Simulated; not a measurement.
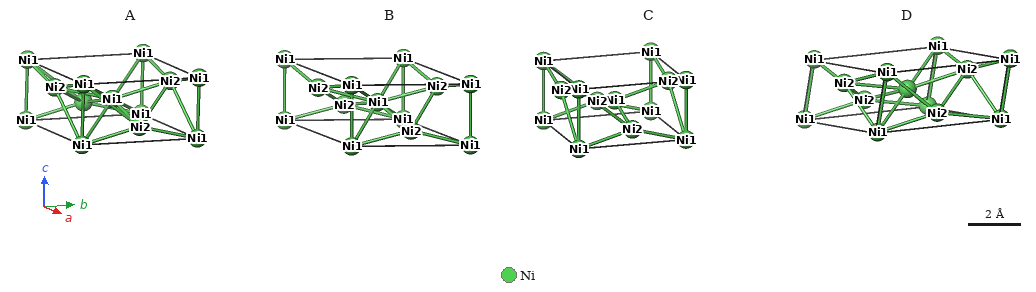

4 geometries from one relaxation of a crystal of Ni (a generated structure, set up in I4_1/amd), in shuffled order. The picture is a ball-and-stick view of the conventional cell (2 times the calculation's cell), seen from a free direction. Lengths and directions refer to the drawn axes.

Phase: beta-Sn type.

All numbers below come from DFT, revPBE, plane waves (420 eV) with PAW, scalar-relativistic. (plane-wave cutoff 420 eV; k-point mesh 15 × 15 × 10; occupations fermi dirac; smearing width 0.05 eV; collinear spin; cell and atoms relaxed; force threshold 0.01 eV/Å; at most 60 steps)

**Order the frames from highest to lowest energy.**

C, A, B, D. They are steps 0, 8, 16, 28, at +456 meV per atom, +265 meV per atom, +73.8 meV per atom relative to the last. The energy falls by 456 meV per atom in 24 accepted moves (28 points after the start). Largest force component: 0.0011 eV/Å at the start, 0.00027 eV/Å at the end. The pressure goes from 11.76 to −0.01 GPa. The line search rejected the trial step at point 11 of the run, counted from 0. The SCF was repeated 3 times at an unchanged geometry on a basis and grid sized afresh for the cell, which shifted the energy by 75.9 meV per atom at most. The largest moves relative to the cell, 0.18 Å, are those of Ni1 and Ni2. Ni1 goes along [−1 1 0]. The volume changes by −2.9 %, with a = b 4.382 → 4.814 Å (+9.9 %), c 2.393 → 2.503 Å (+4.6 %), α 90.0° → 74.9°, β 90.0° → 74.9°, γ 90.0° → 53.5°. Some distances before and after: Ni1–Ni1 3.322 → 2.503 Å, Ni1–Ni2 2.832 → 2.513 Å, Ni1–Ni2 (another image) 2.271 → 2.514 Å, Ni1–Ni1 (another image) 2.393 → 2.503 Å. New near contacts form: Ni1–Ni1 (3.32 → 2.50 Å), Ni2–Ni2 (3.32 → 2.50 Å). The space group (tolerance 0.01 Å) goes from I4_1/amd (No. 141) to P6_3/mmc (No. 194). Cost: 11 min on 2 threads of Intel(R) Xeon(R) Platinum 8488C (Sapphire Rapids) (shared host), peak memory 0.8 GiB.
